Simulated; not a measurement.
Phonon calculation, with input and output: AlGa3N4 (part 2 of 2)

AlGa3N4 (P-4m2, 8 atoms in the cell); DFT PBE, scalar-relativistic, plane waves, PAW, no spin polarisation; cutoff 420 eV, 8×8×4 k-mesh, fixed occupations. The structure was made by a generator, so it may or may not be a known phase.

Geometry of the input (Å; fractional positions):
```
3.1928  0.0000  0.0000
0.0000  3.1928  0.0000
0.0000  0.0000  9.0083
Al 0.5000  0.5000  0.5000
Ga 0.0000  0.0000  0.7455
Ga 0.0000  0.0000  0.2545
Ga 0.5000  0.5000  0.0000
N  0.5000  0.0000  0.6170
N  0.0000  0.5000  0.3830
N  0.5000  0.0000  0.1271
N  0.0000  0.5000  0.8729
```

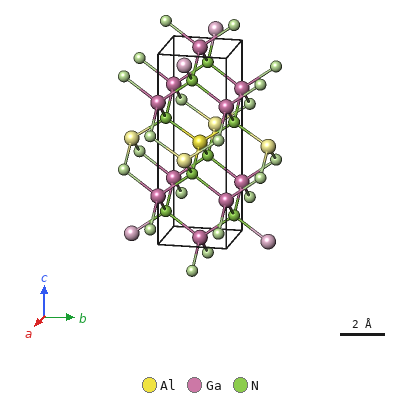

**Figure 1.** The structure as given in the input (ball-and-stick view of the cell of the calculation, seen slightly off an axis; neighbours outside the cell are drawn fainter). An atom can appear more than once, as a periodic image.

### Log, continued
```
  k-point 1: bands = ["-6.7870", "-6.3831", "-6.0278", "-5.5278", "-4.5913", "-4.5913", "-4.5458", "-4.5203", "-4.5068", "-4.5068", "-4.4262", "-4.3931", "-4.3931", "-4.3577", "-4.3313", "-4.3172", "-4.2774", "-3.9159", "-3.0281", "3.1162", "4.4960", "6.2974", "6.2974", "6.3075", "6.8856", "6.8856", "7.8045", "7.8045", "8.1610", "8.6021", "8.6021", "11.2217", "12.2604", "13.0947", "13.3090", "15.6094", "16.1446", "17.3374", "19.0011"]
  k-point 2: bands = ["-6.6691", "-6.5644", "-5.9843", "-5.5228", "-4.5922", "-4.5922", "-4.5707", "-4.5198", "-4.5050", "-4.5050", "-4.4439", "-4.3940", "-4.3940", "-4.3583", "-4.3313", "-4.3172", "-4.2774", "-3.6501", "-3.2600", "3.4306", "4.0149", "6.4372", "6.4372", "6.6300", "6.6300", "6.9451", "7.5448", "8.0969", "8.0969", "8.4230", "8.4230", "11.8930", "12.3857", "12.7675", "12.7861", "15.6944", "16.0637", "18.1723", "18.2185"]
  k-point 131: bands = ["-5.9476", "-5.9476", "-5.4594", "-5.4594", "-4.5299", "-4.5215", "-4.5035", "-4.4207", "-4.4207", "-4.3600", "-4.3556", "-4.3450", "-4.3279", "-4.2922", "-4.2806", "-3.0245", "-3.0245", "-2.4885", "-2.4885", "2.8197", "3.0291", "3.0840", "3.8311", "5.5039", "5.6771", "5.6771", "5.7696", "5.8457", "5.8742", "5.8868", "5.8868", "13.0778", "13.0778", "13.3951", "13.3951", "15.7922", "16.0707", "16.1077", "18.1303"]
--- Phonons (Γ-DFPT): 13 representative perturbations + reference, on 132 of 256 k-points (Σ response iterations 94) ---
  k mesh reduced under 1 symmetry operation, with k and −k counted as one. Each operation leaves every solved perturbation unchanged. A smaller set is not considered because the run solves the response to a homogeneous field
  ASR residual: 6.991e-5 → 0.000e0 eV/Å²; symmetrization residual: 5.728e-6 eV/Å²
  ASR residual per site (eV/Å²): 3.89e-5 3.95e-5 3.95e-5 1.30e-5 3.53e-5 3.53e-5 6.99e-5 6.99e-5
  Γ frequencies (cm⁻¹): 0.00 0.00 0.00 147.41 147.41 161.12 161.12 222.78 242.24 242.24 261.46 398.87 529.87 529.87 548.70 553.14 553.14 573.82 573.82 640.28 640.28 659.23 690.69 733.13
  ε∞ (high-frequency dielectric tensor):
        5.665076     0.000000     0.000000
        0.000000     5.665076     0.000000
        0.000000     0.000000     5.636220
  ε⁰ (static dielectric tensor: ions relaxed, cell fixed):
       10.256381     0.000000     0.000000
        0.000000    10.256381     0.000000
        0.000000     0.000000    10.277700
  ε⁰ − ε∞ (ionic part):
        4.591305     0.000000     0.000000
        0.000000     4.591305     0.000000
        0.000000     0.000000     4.641480
  softest optical mode at Γ: 147.41 cm⁻¹; the repairs (sum rule, projections) moved no ω² at Γ by more than (2.01 cm⁻¹)²
  Born effective charges Z* (e; rows j = field, columns β = displacement):
    site 0:
         2.52012    0.00000    0.00000
         0.00000    2.52012    0.00000
         0.00000    0.00000    2.83561
    site 1:
         2.65112    0.00000    0.00000
         0.00000    2.68798    0.00000
         0.00000    0.00000    2.60900
    site 2:
         2.68798    0.00000    0.00000
         0.00000    2.65112    0.00000
         0.00000    0.00000    2.60900
    site 3:
         2.66906    0.00000    0.00000
         0.00000    2.66906    0.00000
         0.00000    0.00000    2.53092
    site 4:
        -2.72713    0.00000   -0.00000
         0.00000   -2.50677    0.00000
         0.00000    0.00000   -2.75160
    site 5:
        -2.50677    0.00000    0.00000
         0.00000   -2.72713    0.00000
        -0.00000    0.00000   -2.75160
    site 6:
        -2.64795    0.00000    0.00000
         0.00000   -2.64644    0.00000
         0.00000    0.00000   -2.54065
    site 7:
        -2.64644    0.00000   -0.00000
         0.00000   -2.64795    0.00000
        -0.00000    0.00000   -2.54065
  Z* charge neutrality: 1.903e-2 e pre-enforcement
  solved inside a basis spanned on kpoints, on 14×14×6 k-points, its susceptibility summed on 16×16×6: ε∞ is read to err by 2.8e-2, Z* by 1.7e-2 e (field_mesh: kpoints solves on kpoints); Z* is corrected for what the basis lacks
  optical modes at Γ without the LO–TO term, one row a degenerate level:
      ω (cm⁻¹)  modes    IR ((D/Å)²/amu)
        147.41      2             0.0001
        161.12      2             0.0154
        222.78      1             0.0000
        242.24      2             0.6444
        261.46      1             0.0547
        398.87      1             2.0018
        529.87      2            89.3682
        548.70      1            54.2110
        553.14      2             0.0125
        573.82      2             1.9726
        640.28      2            24.3636
        659.23      1             0.0000
        690.69      1             0.0000
        733.13      1             3.4370
  optical modes at Γ + LO–TO along q̂ = [1.0000, 0.0000, 0.0000]:
      ω (cm⁻¹)  modes    IR ((D/Å)²/amu)
        147.41      1             0.0001
        147.41      1             0.0000
        161.12      1             0.0077
        161.17      1             0.0021
        222.78      1             0.0000
        242.24      1             0.3222
        243.61      1             0.0817
        261.46      1             0.0547
        398.87      1             2.0018
        529.87      1            44.6841
        548.70      1            54.2110
        553.14      1             0.0002
        553.14      1             0.0063
        572.29      1             0.1717
        573.82      1             0.9863
        606.91      1             4.4038
        640.28      1            12.1818
        659.23      1             0.0000
        690.69      1             0.0000
        733.13      1             3.4370
        749.68      1            53.5289
  optical modes at Γ + LO–TO along q̂ = [0.0000, 1.0000, 0.0000]:
      ω (cm⁻¹)  modes    IR ((D/Å)²/amu)
        147.41      1             0.0001
        147.41      1             0.0000
        161.12      1             0.0077
        161.17      1             0.0021
        222.78      1             0.0000
        242.24      1             0.3222
        243.61      1             0.0817
        261.46      1             0.0547
        398.87      1             2.0018
        529.87      1            44.6841
        548.70      1            54.2110
        553.14      1             0.0002
        553.14      1             0.0063
        572.29      1             0.1717
        573.82      1             0.9863
        606.91      1             4.4038
        640.28      1            12.1818
        659.23      1             0.0000
        690.69      1             0.0000
        733.13      1             3.4370
        749.68      1            53.5289
  optical modes at Γ + LO–TO along q̂ = [0.0000, 0.0000, 1.0000]:
      ω (cm⁻¹)  modes    IR ((D/Å)²/amu)
        147.41      2             0.0001
        161.12      2             0.0154
        222.78      1             0.0000
        242.24      2             0.6444
        261.66      1             0.0126
        402.76      1             0.2824
        529.87      2            89.3682
        553.14      2             0.0125
        573.82      2             1.9726
        640.28      2            24.3636
        659.23      1             0.0000
        690.69      1             0.0000
        694.61      1            21.0066
        773.88      1            38.4028
--- Phonons (arbitrary-q DFPT): 3 irreducible q on the 2×2×1 mesh ---
  q = [0.0000, 0.0000, 0.0000] (star 1, of the zone-centre solve; hermiticity 4.88e-7, symmetrization 7.10e-10): -0.00 -0.00 0.00 147.41 147.41 161.12 161.12 222.78 242.24 242.24 261.46 398.87 529.87 529.87 548.70 553.14 553.14 573.82 573.82 640.28 640.28 659.23 690.69 733.13
  q = [0.0000, -0.5000, 0.0000] (star 2, 24 solved perturbations on 75 of 256 k-point pairs; hermiticity 2.36e-7, symmetrization 3.53e-14): 135.53 136.76 141.54 147.62 148.36 209.73 225.51 246.87 281.59 296.11 390.42 449.59 537.80 540.67 543.97 557.14 566.81 607.14 615.36 630.69 664.38 668.65 671.18 694.71
  q = [-0.5000, -0.5000, 0.0000] (star 1, 13 solved perturbations in 915 linear systems a pass and spin channel, the states on 75 of 256 k-point pairs; hermiticity 2.87e-7, symmetrization 2.60e-12): 186.38 192.45 197.74 197.74 201.88 252.27 252.27 308.15 308.15 337.64 461.03 461.03 573.38 589.55 589.55 599.33 602.80 608.29 608.29 615.35 646.29 653.30 669.64 672.17
  sum rule: each row above includes the acoustic sum rule's correction from the zone centre's row sums; it moved no ω² by more than (1.16 cm⁻¹)²
  mesh force constants: q→R imaginary residual 1.07e-17; ASR residual 6.991e-5 → 0.000e0 eV/Å²; symmetrization residual 1.421e-14 eV/Å²
  interpolated dispersion: 76 rows × 24 modes
  density of states and harmonic sums: on the 20×20×7 q-mesh, interpolated from the force constants of a 2×2×1 supercell (with the dipole–dipole term)
  largest difference from the sums on the solved wave vectors: F 1.14e-1 eV, S 1.80e-4 and C_V 6.37e-5 eV/K
  zero-point energy: 0.631359 eV/cell   skipped modes (ω ≤ 0): 3   left out of the sums: 4.46e-5 of the cell's modes: C_V's classical limit lies that fraction below 3 k_B per atom; for a crystal, a wire or a layer, F and S can be off by more, and a phonons.interpolated_qmesh denser along its periods is the remedy for the sampling
```

### File phthermo.tsv
```
# format = dft-phthermo/1
# interpolated_qmesh = 20 20 7
# force_constants_supercell = 2 2 1
# non_analytic_term = included (the dipole-dipole term of the run's Born effective charges and high-frequency dielectric tensor (where they are solved with the displacements' responses and are means over more operations than the force constants, of those that the k mesh gives, averaged as the force constants are; where they are of points inside a basis, what they differ from the k mesh's own by stays in what lies between the sampled wave vectors) is in the interpolated dynamical matrix, and no dipole-quadrupole or higher term is, so what lies between sampled wave vectors stays as converged as the mesh, the term itself as its tensors are in theirs, and near GAMMA the transverse optical and acoustic branches of a crystal with a site that is no centre of inversion can stay off; a row of a path at GAMMA holds the limit along its piece of the path (the whole path, where it does not jump; a piece that never leaves GAMMA stands at zero macroscopic field), a row of a mesh at GAMMA stands at zero macroscopic field with that point's weight, and on a cell with vacuum the term is the periodic stack's, or with phonons.isolated the sheet's or wire's own, and can move a branch further from a solve)
# zero_point_energy_ev = 6.3135854419e-1
# n_skipped_modes = 3
# share_of_modes_left_out = 4.4642857143e-5
# rigid_motions_known_by = declared
# t_k	f_vib_ev	s_ev_per_k	c_v_ev_per_k
0.0000	6.3135854419e-1	0.0000000000e0	0.0000000000e0
100.0000	6.2350726706e-1	2.5616909800e-4	4.8806378629e-4
200.0000	5.7208662864e-1	7.7870306869e-4	1.0620646650e-3
300.0000	4.6828034239e-1	1.2891279005e-3	1.4475202308e-3
400.0000	3.1634543330e-1	1.7385246881e-3	1.6663330283e-3
500.0000	1.2267985315e-1	2.1250860416e-3	1.7920474365e-3
600.0000	-1.0692140737e-1	2.4591126246e-3	1.8685009828e-3
700.0000	-3.6774392231e-1	2.7511016134e-3	1.9177430202e-3
800.0000	-6.5602401990e-1	3.0094919253e-3	1.9510651196e-3
900.0000	-9.6873884376e-1	3.2407269571e-3	1.9745603111e-3
1000.0000	-1.3034285956e0	3.4496998406e-3	1.9917011612e-3
```

### Key numbers

| quantity | value |
| --- | --- |
| outcome | converged |
| space group (tolerance 0.01 Å) | P-4m2 (115) |
| electrons treated | 62 |
| free energy | −13427.9167 eV |
| Fermi energy | 8.704 eV |
| gap on the k-point mesh | 2.05 eV |
| ε∞ (xx, yy, zz) | 5.67, 5.67, 5.64 |
| Born charges (mean of the diagonal) | N5, N6 (−2.66 e); Ga2, Ga3 (2.65 e); Al1 (2.63 e); Ga4 (2.62 e); N7, N8 (−2.61 e) |
| hardware | 1 thread of Arm Neoverse V1, 24 GiB of memory available, shared host |
| wall time | 40 min |
| peak memory | 2 GiB |

Notes on the run: the k-point mesh is coarse for the field response.
